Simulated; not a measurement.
# Geometry relaxation, with input and output: Co (part 2 of 2)

The same run, continued: Co (I4₁/amd, 2 atoms in the cell); DFT, revPBE, plane waves (420 eV) with PAW, scalar-relativistic; cutoff 420 eV, 15×15×10 k-mesh, Fermi–Dirac smearing of 0.05 eV, collinear spins. The structure was built on a prototype by a generator; it need not be a known phase. The run did not end well.

Geometry of the input (Å; fractional positions):
```
-2.2000  2.2000  1.2012
2.2000  -2.2000  1.2012
2.2000  2.2000  -1.2012
Co 0.0000  0.0000  0.0000
Co 0.7500  0.2500  0.5000
```

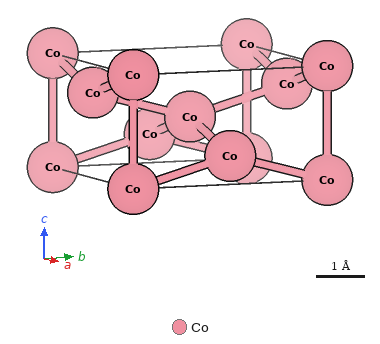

Figure 1. The structure as given in the input (ball-and-stick view of the cell 2 times as large as that of the calculation, set on its symmetry axes, seen slightly off an axis).

### The program's output, continued
```
SCF iter   1: F=—  HF=-10258.211857 eV  |F-HF|=—  |Δ(HF+E_count)|=         —  Δρ=7.25e-3 (↑7.25e-3 ↓5.35e-3)  dr2=6.15e-3  dr2_m=6.67e-3  M=-3.579 μB ∫|m|=3.791 μB  β_m=0.30  ethr=1.72e-5  ⟨swp⟩=1.1  Hψ=138504  notcnv=0
preconditioner: auto → none  [metal: Δε(μ)=0.001 eV  Ē_g=8.610 eV  σ=0.050 eV  W_gap=0.00  n_scr=8 (ndim 8)  ℏωp=32.2 eV  f_vac=0.000  D(μ)=2.87/eV (n_scr^D=44)]
SCF iter   2: F=—  HF=-10258.211020 eV  |F-HF|=—  |Δ(HF+E_count)|=   8.37e-4  Δρ=4.06e-3 (↑4.06e-3 ↓4.04e-3)  dr2=4.90e-4  dr2_m=3.31e-3  M=-3.585 μB ∫|m|=3.796 μB  β_m=0.35  ethr=1.72e-5  ⟨swp⟩=2.1  Hψ=46701  notcnv=0
SCF iter   3: F=—  HF=-10258.213450 eV  |F-HF|=—  |Δ(HF+E_count)|=   2.43e-3  Δρ=2.55e-3 (↑2.46e-3 ↓2.55e-3)  dr2=7.47e-5  dr2_m=1.34e-3  M=-3.587 μB ∫|m|=3.799 μB  β_m=0.58  ethr=1.44e-6  ⟨swp⟩=2.1  Hψ=43592  notcnv=0
SCF iter   4: F=—  HF=-10258.215603 eV  |F-HF|=—  |Δ(HF+E_count)|=   2.15e-3  Δρ=3.03e-3 (↑3.03e-3 ↓8.68e-4)  dr2=2.62e-3  dr2_m=2.91e-4  M=-3.591 μB ∫|m|=3.803 μB  β_m=0.44  ethr=2.20e-7  ⟨swp⟩=2.1  Hψ=50553  notcnv=0
SCF iter   5: F=—  HF=-10258.215516 eV  |F-HF|=—  |Δ(HF+E_count)|=   8.63e-5  Δρ=7.13e-4 (↑7.13e-4 ↓4.22e-4)  dr2=8.86e-5  dr2_m=4.65e-5  M=-3.592 μB ∫|m|=3.804 μB  β_m=0.60  ethr=2.20e-7  ⟨swp⟩=2.0  Hψ=50446  notcnv=0
SCF iter   6: F=—  HF=-10258.215547 eV  |F-HF|=—  |Δ(HF+E_count)|=   3.07e-5  Δρ=1.38e-4 (↑1.16e-4 ↓1.38e-4)  dr2=1.40e-6  dr2_m=3.15e-6  M=-3.593 μB ∫|m|=3.805 μB  β_m=0.59  ethr=2.20e-7  ⟨swp⟩=2.0  Hψ=38576  notcnv=0
SCF iter   7: F=—  HF=-10258.215547 eV  |F-HF|=—  |Δ(HF+E_count)|=   3.26e-7  Δρ=6.83e-5 (↑6.57e-5 ↓6.83e-5)  dr2=1.25e-6  dr2_m=6.27e-7  M=-3.593 μB ∫|m|=3.805 μB  β_m=0.79  ethr=4.13e-9  ⟨swp⟩=1.5  Hψ=35330  notcnv=0
SCF iter   8: F=—  HF=-10258.215547 eV  |F-HF|=—  |Δ(HF+E_count)|=   2.75e-8  Δρ=9.70e-6 (↑9.70e-6 ↓8.19e-6)  dr2=2.76e-8  dr2_m=5.36e-9  M=-3.593 μB ∫|m|=3.805 μB  β_m=0.81  ethr=3.68e-9  ⟨swp⟩=2.1  Hψ=34387  notcnv=0
SCF iter   9: F=-10258.215547 eV  HF=-10258.215547 eV  |F-HF|=3.00e-8  |Δ(HF+E_count)|=   3.09e-9  Δρ=1.19e-5 (↑1.19e-5 ↓1.82e-6)  dr2=3.47e-8  dr2_m=6.20e-9  M=-3.593 μB ∫|m|=3.805 μB  ethr=8.13e-11  ⟨swp⟩=5.1  Hψ=156160  notcnv=0
the starting moments were not kept: 1 of 2 ended reversed and 1 kept their direction, counting a site from 0.1 μB. The largest reversed, site 0 (counted from 0, in the order of the report's site_moments_mub), started with +1.7 μB and closes at -1.8e0 μB in its sphere. The starting moments cancel, and the net magnetisation is 3.6e0 μB in size, over 0.1 of its absolute magnetisation of 3.8e0 μB.
SCF 2 converged in 9 iterations: F = -10258.215547 eV  dr2 = 3.47e-8
  greatest PAW one-centre occupation: 1.001 electrons in one spin orbital (limit 2), on the Co atom at site 0 (counted from 0), in its partial waves of l = 1
relax step   2: F+E_penalty+E_count = -10258.21554729 eV  Δ(F+E_penalty+E_count) = -4.200e-2 eV  max|allowed force component| = 1.295e-3 eV/Å  Δτ_max = 0.0001 Å  P = +5.055 GPa  Ω = 24.008 Å³  energy of the carried Pulay correction = -8.000e-4 eV  (9 SCF iters, dr2 threshold 2.00e-7 eV, accepted)
[... from here on the SCF iterations and repeated set-up lines of each step are left out, up to the last step ...]
SCF 3 converged in 12 iterations: F = -10258.230809 eV  dr2 = 4.51e-9
relax step   3: F+E_penalty+E_count = -10258.23080875 eV  Δ(F+E_penalty+E_count) = -1.526e-2 eV  max|allowed force component| = 1.053e-3 eV/Å  Δτ_max = 0.0004 Å  P = +0.321 GPa  Ω = 24.677 Å³  energy of the carried Pulay correction = -1.495e-3 eV  (12 SCF iters, dr2 threshold 2.00e-7 eV, accepted)
SCF 4 converged in 9 iterations: F = -10258.231739 eV  dr2 = 5.16e-8
relax step   4: F+E_penalty+E_count = -10258.23173873 eV  Δ(F+E_penalty+E_count) = -9.300e-4 eV  max|allowed force component| = 1.595e-3 eV/Å  Δτ_max = 0.0017 Å  P = +0.384 GPa  Ω = 24.667 Å³  energy of the carried Pulay correction = -1.488e-3 eV  (9 SCF iters, dr2 threshold 2.00e-7 eV, accepted)
SCF 5 converged in 9 iterations: F = -10258.233118 eV  dr2 = 1.80e-7
relax step   5: F+E_penalty+E_count = -10258.23311786 eV  Δ(F+E_penalty+E_count) = -1.379e-3 eV  max|allowed force component| = 1.959e-3 eV/Å  Δτ_max = 0.0003 Å  P = -0.108 GPa  Ω = 24.737 Å³  energy of the carried Pulay correction = -1.561e-3 eV  (9 SCF iters, dr2 threshold 2.00e-7 eV, accepted)
SCF 6 converged in 7 iterations: F = -10258.237473 eV  dr2 = 8.56e-8
relax step   6: F+E_penalty+E_count = -10258.23747314 eV  Δ(F+E_penalty+E_count) = -4.355e-3 eV  max|allowed force component| = 2.167e-3 eV/Å  Δτ_max = 0.0003 Å  P = -0.178 GPa  Ω = 24.728 Å³  energy of the carried Pulay correction = -1.553e-3 eV  (7 SCF iters, dr2 threshold 2.00e-7 eV, accepted)
SCF 7 converged in 9 iterations: F = -10258.255319 eV  dr2 = 9.90e-8
relax step   7: F+E_penalty+E_count = -10258.25531891 eV  Δ(F+E_penalty+E_count) = -1.785e-2 eV  max|allowed force component| = 1.462e-3 eV/Å  Δτ_max = 0.0004 Å  P = -0.191 GPa  Ω = 24.665 Å³  energy of the carried Pulay correction = -1.492e-3 eV  (9 SCF iters, dr2 threshold 2.00e-7 eV, accepted)
SCF 8 converged in 10 iterations: F = -10258.325434 eV  dr2 = 1.20e-7
relax step   8: F+E_penalty+E_count = -10258.32543445 eV  Δ(F+E_penalty+E_count) = -7.012e-2 eV  max|allowed force component| = 1.015e-3 eV/Å  Δτ_max = 0.0006 Å  P = -0.703 GPa  Ω = 24.444 Å³  energy of the carried Pulay correction = -1.272e-3 eV  (10 SCF iters, dr2 threshold 2.00e-7 eV, accepted)
SCF 9 converged in 11 iterations: F = -10258.441543 eV  dr2 = 4.13e-8
relax step   9: F+E_penalty+E_count = -10258.44154273 eV  Δ(F+E_penalty+E_count) = -1.161e-1 eV  max|allowed force component| = 2.810e-3 eV/Å  Δτ_max = 0.0003 Å  P = -1.606 GPa  Ω = 24.009 Å³  energy of the carried Pulay correction = -8.278e-4 eV  (11 SCF iters, dr2 threshold 2.00e-7 eV, accepted)
SCF 10 converged in 9 iterations: F = -10258.561250 eV  dr2 = 1.28e-7
relax step  10: F+E_penalty+E_count = -10258.56124973 eV  Δ(F+E_penalty+E_count) = -1.197e-1 eV  max|allowed force component| = 1.030e-3 eV/Å  Δτ_max = 0.0000 Å  P = -1.397 GPa  Ω = 23.365 Å³  energy of the carried Pulay correction = -1.480e-4 eV  (9 SCF iters, dr2 threshold 2.00e-7 eV, accepted)
SCF 11 converged in 9 iterations: F = -10258.664414 eV  dr2 = 1.03e-7
relax step  11: F+E_penalty+E_count = -10258.66441441 eV  Δ(F+E_penalty+E_count) = -1.032e-1 eV  max|allowed force component| = 8.248e-4 eV/Å  Δτ_max = 0.0004 Å  P = -0.459 GPa  Ω = 22.602 Å³  energy of the carried Pulay correction = +6.852e-4 eV  (9 SCF iters, dr2 threshold 2.00e-7 eV, accepted)
SCF 12 converged in 10 iterations: F = -10258.714590 eV  dr2 = 3.62e-8
relax step  12: F+E_penalty+E_count = -10258.71459005 eV  Δ(F+E_penalty+E_count) = -5.018e-2 eV  max|allowed force component| = 1.066e-3 eV/Å  Δτ_max = 0.0003 Å  P = +1.163 GPa  Ω = 21.815 Å³  energy of the carried Pulay correction = +1.573e-3 eV  (10 SCF iters, dr2 threshold 2.00e-7 eV, accepted)
SCF 13 converged in 9 iterations: F = -10258.714913 eV  dr2 = 5.48e-9
relax step  13: F+E_penalty+E_count = -10258.71491288 eV  Δ(F+E_penalty+E_count) = -3.228e-4 eV  max|allowed force component| = 1.331e-4 eV/Å  Δτ_max = 0.0005 Å  P = -0.638 GPa  Ω = 21.898 Å³  energy of the carried Pulay correction = +1.475e-3 eV  (9 SCF iters, dr2 threshold 2.00e-7 eV, accepted)
SCF 14 converged in 8 iterations: F = -10258.715071 eV  dr2 = 1.88e-9
relax step  14: F+E_penalty+E_count = -10258.71507075 eV  Δ(F+E_penalty+E_count) = -1.579e-4 eV  max|allowed force component| = 1.178e-3 eV/Å  Δτ_max = 0.0001 Å  P = +0.035 GPa  Ω = 21.873 Å³  energy of the carried Pulay correction = +1.504e-3 eV  (8 SCF iters, dr2 threshold 2.00e-7 eV, accepted)
SCF 15 converged in 7 iterations: F = -10258.715073 eV  dr2 = 1.25e-8
relax step  15: F+E_penalty+E_count = -10258.71507333 eV  Δ(F+E_penalty+E_count) = -2.579e-6 eV  max|allowed force component| = 6.636e-4 eV/Å  Δτ_max = 0.0003 Å  P = -0.002 GPa  Ω = 21.874 Å³  energy of the carried Pulay correction = +1.504e-3 eV  (7 SCF iters, dr2 threshold 1.91e-8 eV, accepted)
SCF 16 converged in 14 iterations: F = -10258.885137 eV  dr2 = 1.55e-11
relax step  16: F+E_penalty+E_count = -10258.88513656 eV  Δ(F+E_penalty+E_count) = -1.701e-1 eV  max|allowed force component| = 4.770e-5 eV/Å  Δτ_max = 0.0000 Å  P = +10.928 GPa  Ω = 21.874 Å³  stress off target by 2.86e1 GPa  SCF on the basis re-selected at this cell (its energy is not comparable with the rows above)  (14 SCF iters)
SCF 17 converged in 10 iterations: F = -10258.999427 eV  dr2 = 1.16e-7
relax step  17: F+E_penalty+E_count = -10258.99942701 eV  Δ(F+E_penalty+E_count) = -1.143e-1 eV  max|allowed force component| = 6.609e-4 eV/Å  Δτ_max = 0.0037 Å  P = +6.029 GPa  Ω = 22.127 Å³  energy of the carried Pulay correction = -3.059e-4 eV  (10 SCF iters, dr2 threshold 2.00e-7 eV, accepted)
SCF 18 converged in 11 iterations: F = -10259.059637 eV  dr2 = 6.51e-9
relax step  18: F+E_penalty+E_count = -10259.05963669 eV  Δ(F+E_penalty+E_count) = -6.021e-2 eV  max|allowed force component| = 4.757e-3 eV/Å  Δτ_max = 0.0054 Å  P = +2.741 GPa  Ω = 22.270 Å³  energy of the carried Pulay correction = -4.900e-4 eV  (11 SCF iters, dr2 threshold 2.00e-7 eV, accepted)
SCF 19 converged in 9 iterations: F = -10259.066053 eV  dr2 = 9.55e-8
relax step  19: F+E_penalty+E_count = -10259.06605286 eV  Δ(F+E_penalty+E_count) = -6.416e-3 eV  max|allowed force component| = 1.569e-2 eV/Å  Δτ_max = 0.0121 Å  P = +0.861 GPa  Ω = 22.430 Å³  energy of the carried Pulay correction = -6.785e-4 eV  (9 SCF iters, dr2 threshold 2.00e-7 eV, accepted)
SCF 20 converged in 9 iterations: F = -10259.079313 eV  dr2 = 1.35e-7
relax step  20: F+E_penalty+E_count = -10259.07931279 eV  Δ(F+E_penalty+E_count) = -1.326e-2 eV  max|allowed force component| = 4.329e-2 eV/Å  Δτ_max = 0.0362 Å  P = -1.379 GPa  Ω = 22.590 Å³  energy of the carried Pulay correction = -8.624e-4 eV  (9 SCF iters, dr2 threshold 2.00e-7 eV, accepted)
SCF 21 converged in 9 iterations: F = -10259.117539 eV  dr2 = 4.60e-8
relax step  21: F+E_penalty+E_count = -10259.11753946 eV  Δ(F+E_penalty+E_count) = -3.823e-2 eV  max|allowed force component| = 8.472e-2 eV/Å  Δτ_max = 0.0586 Å  P = -4.118 GPa  Ω = 22.605 Å³  energy of the carried Pulay correction = -8.853e-4 eV  (9 SCF iters, dr2 threshold 2.00e-7 eV, accepted)
SCF 22 converged in 10 iterations: F = -10259.177094 eV  dr2 = 1.09e-7
relax step  22: F+E_penalty+E_count = -10259.17709383 eV  Δ(F+E_penalty+E_count) = -5.955e-2 eV  max|allowed force component| = 4.088e-2 eV/Å  Δτ_max = 0.0770 Å  P = -4.235 GPa  Ω = 22.190 Å³  energy of the carried Pulay correction = -4.099e-4 eV  (10 SCF iters, dr2 threshold 2.00e-7 eV, accepted)
SCF 23 converged in 9 iterations: F = -10259.180961 eV  dr2 = 1.42e-8
relax step  23: F+E_penalty+E_count = -10259.18096145 eV  Δ(F+E_penalty+E_count) = -3.868e-3 eV  max|allowed force component| = 1.850e-2 eV/Å  Δτ_max = 0.0379 Å  P = +4.696 GPa  Ω = 21.380 Å³  energy of the carried Pulay correction = +5.486e-4 eV  (9 SCF iters, dr2 threshold 2.00e-7 eV, accepted)
SCF 24 converged in 9 iterations: F = -10259.191127 eV  dr2 = 5.02e-8
relax step  24: F+E_penalty+E_count = -10259.19112738 eV  Δ(F+E_penalty+E_count) = -1.017e-2 eV  max|allowed force component| = 8.632e-4 eV/Å  Δτ_max = 0.0127 Å  P = +0.754 GPa  Ω = 21.724 Å³  energy of the carried Pulay correction = +1.375e-4 eV  (9 SCF iters, dr2 threshold 2.00e-7 eV, accepted)
SCF 25 converged in 8 iterations: F = -10259.191272 eV  dr2 = 6.88e-9
relax step  25: F+E_penalty+E_count = -10259.19127222 eV  Δ(F+E_penalty+E_count) = -1.448e-4 eV  max|allowed force component| = 1.950e-3 eV/Å  Δτ_max = 0.0006 Å  P = -0.087 GPa  Ω = 21.784 Å³  energy of the carried Pulay correction = +6.659e-5 eV  (8 SCF iters, dr2 threshold 2.00e-7 eV, accepted)
SCF 26 converged in 9 iterations: F = -10259.191135 eV  dr2 = 2.03e-8
relax step  26: F+E_penalty+E_count = -10259.19113513 eV  Δ(F+E_penalty+E_count) = +1.371e-4 eV  max|allowed force component| = 1.397e-2 eV/Å  Δτ_max = 0.0052 Å  P = +0.161 GPa  Ω = 21.770 Å³  energy of the carried Pulay correction = +8.399e-5 eV  (9 SCF iters, dr2 threshold 2.00e-7 eV, rejected (line search))
SCF 27 converged in 13 iterations: F = -10259.191312 eV  dr2 = 7.57e-12
relax step  27: F+E_penalty+E_count = -10259.19131150 eV  Δ(F+E_penalty+E_count) = -3.928e-5 eV  max|allowed force component| = 6.281e-4 eV/Å  Δτ_max = 0.0013 Å  P = +0.036 GPa  Ω = 21.783 Å³  energy of the carried Pulay correction = +6.817e-5 eV  (13 SCF iters, accepted)
Crystal: 2 atoms, lattice volume = 21.787 Å³
Basis set: ecut = 420 eV, 419 PW (Γ), exchange–correlation on 36×36×54 points (8 copies of the dense FFT grid, shifted against one another)
iter 1 solved again at ethr=2.69e-9 eV; its pass at ethr=3.10e-3 eV (dr2=9.16e-7 eV) is discarded
SCF iter   1: F=—  HF=-10259.191308 eV  |F-HF|=—  |Δ(HF+E_count)|=         —  Δρ=1.65e-4 (↑1.64e-4 ↓1.65e-4)  dr2=9.96e-7  dr2_m=5.03e-6  M=-3.262 μB ∫|m|=3.616 μB  β_m=0.65  ethr=2.69e-9  ⟨swp⟩=3.0  Hψ=156764  notcnv=0
preconditioner: auto → none  [metal: Δε(μ)=0.001 eV  Ē_g=9.493 eV  σ=0.050 eV  W_gap=0.01  n_scr=2 (ndim 8)  ℏωp=33.8 eV  f_vac=0.000  D(μ)=1.79/eV (n_scr^D=22)]
SCF iter   2: F=—  HF=-10259.191309 eV  |F-HF|=—  |Δ(HF+E_count)|=   1.75e-6  Δρ=8.49e-5 (↑7.15e-5 ↓8.49e-5)  dr2=1.14e-6  dr2_m=6.89e-7  M=-3.262 μB ∫|m|=3.616 μB  β_m=0.53  ethr=2.69e-9  ⟨swp⟩=2.0  Hψ=48838  notcnv=0
SCF iter   3: F=—  HF=-10259.191310 eV  |F-HF|=—  |Δ(HF+E_count)|=   3.16e-7  Δρ=4.92e-5 (↑4.18e-5 ↓4.92e-5)  dr2=5.17e-7  dr2_m=1.71e-7  M=-3.262 μB ∫|m|=3.616 μB  β_m=0.47  ethr=2.69e-9  ⟨swp⟩=2.0  Hψ=49099  notcnv=0
SCF iter   4: F=—  HF=-10259.191310 eV  |F-HF|=—  |Δ(HF+E_count)|=   1.45e-7  Δρ=7.93e-6 (↑7.93e-6 ↓3.27e-6)  dr2=9.15e-9  dr2_m=4.18e-9  M=-3.262 μB ∫|m|=3.616 μB  β_m=0.73  ethr=1.52e-9  ⟨swp⟩=2.5  Hψ=46044  notcnv=0
SCF iter   5: F=—  HF=-10259.191310 eV  |F-HF|=—  |Δ(HF+E_count)|=   3.47e-8  Δρ=3.78e-6 (↑3.78e-6 ↓3.11e-6)  dr2=6.50e-9  dr2_m=2.87e-10  M=-3.262 μB ∫|m|=3.616 μB  β_m=0.67  ethr=2.69e-11  ⟨swp⟩=2.2  Hψ=49450  notcnv=0
SCF iter   6: F=—  HF=-10259.191310 eV  |F-HF|=—  |Δ(HF+E_count)|=   2.37e-9  Δρ=2.29e-6 (↑2.26e-6 ↓2.29e-6)  dr2=2.26e-9  dr2_m=1.79e-10  M=-3.262 μB ∫|m|=3.616 μB  β_m=0.59  ethr=1.91e-11  ⟨swp⟩=3.0  Hψ=53376  notcnv=0
SCF iter   7: F=-10259.191310 eV  HF=-10259.191310 eV  |F-HF|=8.02e-10  |Δ(HF+E_count)|=   1.33e-9  Δρ=1.99e-6 (↑1.99e-6 ↓7.16e-7)  dr2=1.02e-9  dr2_m=1.04e-10  M=-3.262 μB ∫|m|=3.616 μB  ethr=6.66e-12  ⟨swp⟩=5.8  Hψ=157950  notcnv=0
the starting moments were not kept: 1 of 2 ended reversed and 1 kept their direction, counting a site from 0.1 μB. The largest reversed, site 0 (counted from 0, in the order of the report's site_moments_mub), started with +1.7 μB and closes at -1.7e0 μB in its sphere. The starting moments cancel, and the net magnetisation is 3.3e0 μB in size, over 0.1 of its absolute magnetisation of 3.6e0 μB.
SCF 28 converged in 7 iterations: F = -10259.191310 eV  dr2 = 1.02e-9
relax step  28: F+E_penalty+E_count = -10259.19130963 eV  Δ(F+E_penalty+E_count) = +1.868e-6 eV  max|allowed force component| = 1.197e-4 eV/Å  Δτ_max = 0.0002 Å  P = +0.001 GPa  Ω = 21.787 Å³  energy of the carried Pulay correction = +6.322e-5 eV  (7 SCF iters, dr2 threshold 3.01e-8 eV, accepted)
Basis set: ecut = 420 eV, 419 PW (Γ), exchange–correlation on 36×36×64 points (8 copies of the dense FFT grid, shifted against one another)
iter 1 solved again at ethr=1.32e-6 eV; its pass at ethr=3.10e-3 eV (dr2=4.49e-4 eV) is discarded
SCF iter   1: F=—  HF=-10259.238461 eV  |F-HF|=—  |Δ(HF+E_count)|=         —  Δρ=2.81e-3 (↑1.86e-3 ↓2.81e-3)  dr2=4.24e-4  dr2_m=9.70e-5  M=-3.266 μB ∫|m|=3.621 μB  β_m=0.65  ethr=1.32e-6  ⟨swp⟩=2.1  Hψ=166958  notcnv=0
preconditioner: auto → none  [metal: Δε(μ)=0.000 eV  Ē_g=9.486 eV  σ=0.050 eV  W_gap=0.00  n_scr=2 (ndim 8)  ℏωp=33.8 eV  f_vac=0.000  D(μ)=1.78/eV (n_scr^D=22)]
SCF iter   2: F=—  HF=-10259.243929 eV  |F-HF|=—  |Δ(HF+E_count)|=   5.47e-3  Δρ=1.27e-3 (↑9.96e-4 ↓1.27e-3)  dr2=3.68e-4  dr2_m=1.56e-5  M=-3.265 μB ∫|m|=3.619 μB  β_m=0.61  ethr=1.25e-6  ⟨swp⟩=2.0  Hψ=49637  notcnv=0
SCF iter   3: F=—  HF=-10259.244730 eV  |F-HF|=—  |Δ(HF+E_count)|=   8.01e-4  Δρ=1.10e-3 (↑8.63e-4 ↓1.10e-3)  dr2=3.94e-4  dr2_m=4.97e-6  M=-3.266 μB ∫|m|=3.620 μB  β_m=0.47  ethr=1.08e-6  ⟨swp⟩=2.0  Hψ=48776  notcnv=0
SCF iter   4: F=—  HF=-10259.244664 eV  |F-HF|=—  |Δ(HF+E_count)|=   6.65e-5  Δρ=1.61e-4 (↑1.61e-4 ↓9.08e-5)  dr2=2.70e-6  dr2_m=1.56e-6  M=-3.265 μB ∫|m|=3.619 μB  β_m=0.74  ethr=1.08e-6  ⟨swp⟩=2.5  Hψ=45289  notcnv=0
SCF iter   5: F=—  HF=-10259.244692 eV  |F-HF|=—  |Δ(HF+E_count)|=   2.77e-5  Δρ=5.74e-5 (↑5.74e-5 ↓2.88e-5)  dr2=2.83e-7  dr2_m=3.22e-7  M=-3.264 μB ∫|m|=3.619 μB  β_m=0.87  ethr=7.95e-9  ⟨swp⟩=2.3  Hψ=50302  notcnv=0
SCF iter   6: F=—  HF=-10259.244694 eV  |F-HF|=—  |Δ(HF+E_count)|=   2.52e-6  Δρ=2.70e-5 (↑2.70e-5 ↓1.16e-5)  dr2=1.56e-7  dr2_m=2.63e-8  M=-3.264 μB ∫|m|=3.618 μB  β_m=0.93  ethr=8.33e-10  ⟨swp⟩=2.2  Hψ=48444  notcnv=0
SCF iter   7: F=—  HF=-10259.244694 eV  |F-HF|=—  |Δ(HF+E_count)|=   4.20e-7  Δρ=3.33e-5 (↑2.34e-5 ↓3.33e-5)  dr2=4.55e-7  dr2_m=5.33e-9  M=-3.264 μB ∫|m|=3.618 μB  β_m=0.62  ethr=4.59e-10  ⟨swp⟩=2.0  Hψ=49102  notcnv=0  recentre
SCF iter   8: F=—  HF=-10259.244694 eV  |F-HF|=—  |Δ(HF+E_count)|=   9.33e-8  Δρ=2.90e-6 (↑2.15e-6 ↓2.90e-6)  dr2=1.24e-9  dr2_m=2.62e-10  M=-3.264 μB ∫|m|=3.618 μB  β_m=0.75  ethr=4.59e-10  ⟨swp⟩=2.2  Hψ=46605  notcnv=0
SCF iter   9: F=—  HF=-10259.244694 eV  |F-HF|=—  |Δ(HF+E_count)|=   2.72e-9  Δρ=6.40e-7 (↑6.40e-7 ↓4.11e-7)  dr2=1.63e-10  dr2_m=1.66e-11  M=-3.264 μB ∫|m|=3.618 μB  β_m=0.75  ethr=3.65e-12  ⟨swp⟩=2.0  Hψ=48192  notcnv=0
SCF iter  10: F=—  HF=-10259.244694 eV  |F-HF|=—  |Δ(HF+E_count)|=  5.28e-11  Δρ=3.01e-7 (↑3.01e-7 ↓1.25e-7)  dr2=1.99e-11  dr2_m=3.75e-12  M=-3.264 μB ∫|m|=3.618 μB  β_m=0.88  ethr=1.00e-12  ⟨swp⟩=1.2  Hψ=28341  notcnv=0
SCF iter  11: F=—  HF=-10259.244694 eV  |F-HF|=—  |Δ(HF+E_count)|=  2.00e-11  Δρ=1.87e-7 (↑1.87e-7 ↓9.83e-8)  dr2=8.27e-12  dr2_m=3.76e-12  M=-3.264 μB ∫|m|=3.618 μB  β_m=0.94  ethr=1.00e-12  ⟨swp⟩=1.0  Hψ=27968  notcnv=0
SCF iter  12: F=—  HF=-10259.244694 eV  |F-HF|=—  |Δ(HF+E_count)|=  9.09e-12  Δρ=8.83e-8 (↑8.83e-8 ↓6.67e-8)  dr2=1.69e-12  dr2_m=5.83e-13  M=-3.264 μB ∫|m|=3.618 μB  β_m=0.97  ethr=1.00e-12  ⟨swp⟩=1.0  Hψ=27968  notcnv=0
```

### Outcome

| quantity | value |
| --- | --- |
| outcome | stopped at the time limit |
| space group (tolerance 0.01 Å) | I4₁/amd (141) → C2/c (15) |
| final volume | 21.79 Å³ |
| final cell | a = 2.522 Å, b = 2.522 Å, c = 4.588 Å, α = 103.64°, β = 103.64°, γ = 121.50° |
| hardware | 2 threads of Intel Xeon @ 2.50GHz (Skylake/Cascade Lake), 64 GiB of memory available, shared host |
| wall time | 27 min (CPU time 49 min) |
| peak memory | 0.95 GiB |

### Diagnosis

The run was cut off by its time limit, so the output is incomplete. Warnings of the run: starting moments were lost or changed; the k-point mesh lowers the symmetry that the run can use.
